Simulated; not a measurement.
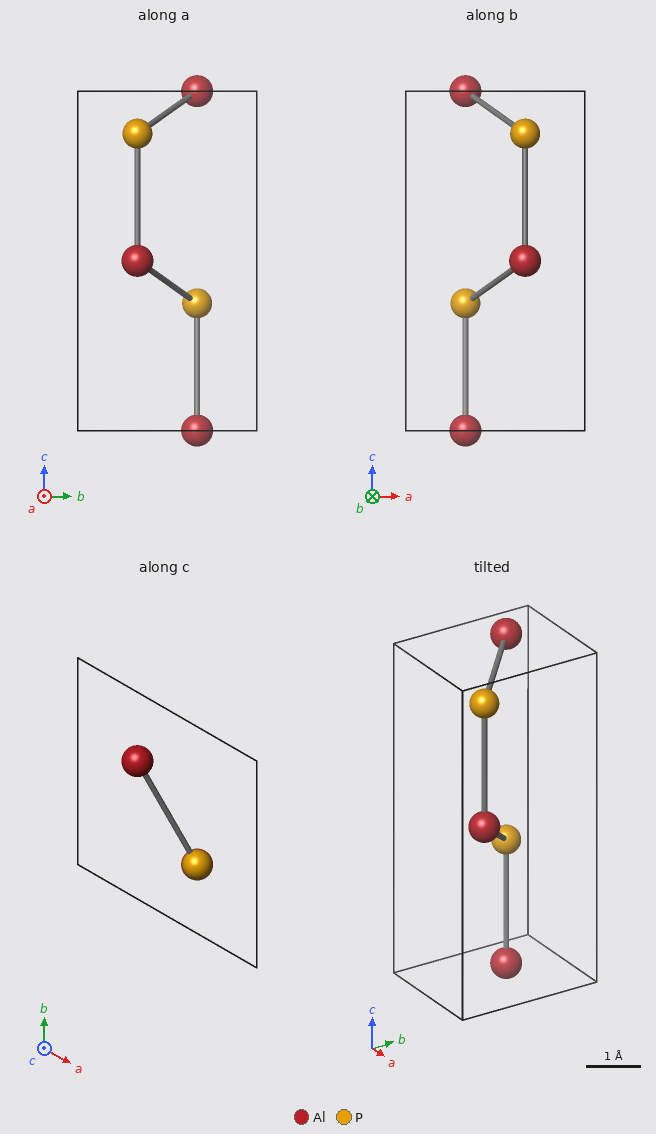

Drawn in the ball-and-stick manner and seen along the a axis, along the b axis, along the c axis and slightly off an axis. The edges of the conventional unit cell are marked.

Lattice parameters: a = 3.8872 Å, b = 3.8872 Å, c = 6.3811 Å, α = 90.000°, β = 90.000°, γ = 120.000°.

Put the structure into a CIF with its space group and independent sites.

```cif
data_structure
_symmetry_space_group_name_H-M 'P 63 m c'
_symmetry_Int_Tables_number 186
_cell_length_a 3.8872
_cell_length_b 3.8872
_cell_length_c 6.3811
_cell_angle_alpha 90.000
_cell_angle_beta 90.000
_cell_angle_gamma 120.000
_cell_volume 83.50
loop_
_atom_site_label
_atom_site_type_symbol
_atom_site_symmetry_multiplicity
_atom_site_Wyckoff_symbol
_atom_site_fract_x
_atom_site_fract_y
_atom_site_fract_z
_atom_site_occupancy
Al1 Al 2 b 0.3333 0.6667 0.0006 1
P1 P 2 b 0.3333 0.6667 0.3754 1
```

Provenance: a structure type filled with these elements by a generator (whether the compound takes this form wasn't checked). Earlier steps of the study may have refined or changed the cell and positions. It went into a calculation with the program.

Time and hardware: the run behind this (4 atoms in its input) needed 30 s on one thread (processor not recorded). The command was `dft run input.yaml --threads 1 --pin off --max-ram 3072MiB --backend cpu --events-out ev --progress --plain --runs-dir out`. The program was a development build.
